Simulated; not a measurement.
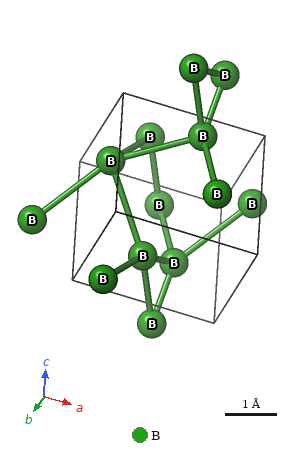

Starting structure of crystalline B (built on the random type) (coarse preliminary run). A ball-and-stick model of the cell of the calculation, seen from a free direction.

Case: random cell without symmetry.

Computed with DFT PBE, scalar-relativistic, plane waves, PAW.

Input file:
```yaml
crystal:
  lattice:
    - [3.2255776143, 0.0, 0.0]
    - [0.6450396143, 3.0068677493, 0.0]
    - [0.1719104965, 0.3018658311, 2.893318142]
  atoms:
    - { symbol: B, position: [0.6772983166, 0.931649597, 0.3538882281] }
    - { symbol: B, position: [0.5982731766, 0.1085652957, 0.9133949006] }
    - { symbol: B, position: [0.0792751269, 0.5059655214, 0.7507551366] }
    - { symbol: B, position: [0.4058014892, 0.7397324008, 0.2025179752] }
basis:
  ecutwfc: 420
kpoints:
  mp_grid: { grid: [6, 6, 6] }
hamiltonian:
  xc: pbe
scf:
  occupations: { method: gaussian, width: 0.1 }
  lower_state_search: "off"
output:
  forces: true
  stress: true
  eigenvalues: true
relax:
  adjacent_minimum: "off"
  f_tol: 0.04
  max_steps: 70
  cell: { stress_tol: 0.4 }
```

### Predict the outcome.

After 14 accepted moves (17 points after the start) the energy has fallen by 1833 meV per atom. The largest force component goes from 16 to 0.003 eV/Å. The pressure goes from 57.78 to 0.04 GPa. The line search rejected the trial step at point 10 of the run, counted from 0. At 2 points the geometry stayed and the basis and grid were re-selected for the new cell (energy shift of 8.1 meV per atom at most each time). The atom that moves furthest relative to the cell is B3 (0.73 Å roughly along [3 1 −2]). The drawn cell changes as follows: a 3.226 → 3.089 Å (−4.2 %), b 3.075 → 3.227 Å (+4.9 %), c 2.914 → 3.171 Å (+8.8 %), α 83.5° → 90.0°, β 86.6° → 89.4°, γ 77.9° → 58.5°; the volume changes by −3.9 %. Some distances before and after: B2–B4 2.754 → 1.737 Å, B2–B3 2.168 → 3.161 Å, B1–B3 2.688 → 1.923 Å, B1–B3 (another image) 2.636 → 1.923 Å. Bond angles that change, for instance: B2–B3–B4 86.4° → 145.1°, B2–B1–B3 144.5° → 103.5°, B1–B4–B3 107.7° → 66.9°. The space group (tolerance 0.01 Å) goes from P1 (No. 1) to C2/c (No. 15).

History of the run:

| step | E − E(0), meV/atom | largest force component, eV/Å | pressure, GPa | volume, Å³/atom | note |
| --- | --- | --- | --- | --- | --- |
| 0 | 0.00 | 15.9468 | 57.78 | 7.015 |  |
| 1 | -914.61 | 7.6452 | 21.58 | 6.982 |  |
| 2 | -1294.51 | 3.5443 | 8.18 | 6.859 |  |
| 3 | -1384.05 | 2.1595 | 6.76 | 6.722 |  |
| 4 | -1468.74 | 1.0416 | 5.58 | 6.686 |  |
| 5 | -1574.27 | 1.0555 | 3.27 | 6.755 |  |
| 6 | -1670.14 | 1.6739 | 1.25 | 6.798 |  |
| 7 | -1755.00 | 1.2998 | -1.07 | 6.798 |  |
| 8 | -1773.36 | 0.7144 | 22.46 | 6.177 |  |
| 9 | -1818.62 | 0.3790 | 1.56 | 6.632 |  |
| 10 | -1808.21 | 0.3172 | 1.83 | 6.681 | rejected |
| 11 | -1822.84 | 0.2134 | -0.43 | 6.717 |  |
| 12 | -1824.26 | 0.0283 | -0.11 | 6.712 |  |
| 13 | -1824.24 | 0.0365 | 0.06 | 6.705 |  |
| 14 | -1832.38 | 0.0294 | 1.08 | 6.705 | same geometry, new basis |
| 15 | -1832.51 | 0.0365 | -0.30 | 6.752 |  |
| 16 | -1832.66 | 0.0031 | 0.03 | 6.740 |  |
| 17 | -1832.75 | 0.0030 | 0.04 | 6.740 | same geometry, new basis |

The structure at the end:

```
B
1.0
     3.03399    0.57220   -0.11016
     1.14012    3.01265   -0.19218
     0.11644    0.15773    3.16482
B
4
Direct
  0.62201 0.85692 0.48673
  0.62184 0.10434 0.98677
  0.25848 0.53862 0.62352
  0.25832 0.78603 0.12354
```

The end point in the same view:

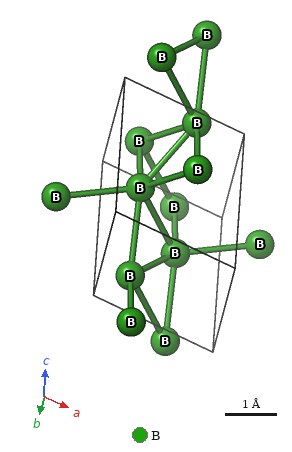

The PBE cell relaxation behind this (4 atoms in its input) took 89 s of wall time on one thread (processor not recorded). The program was a development build.
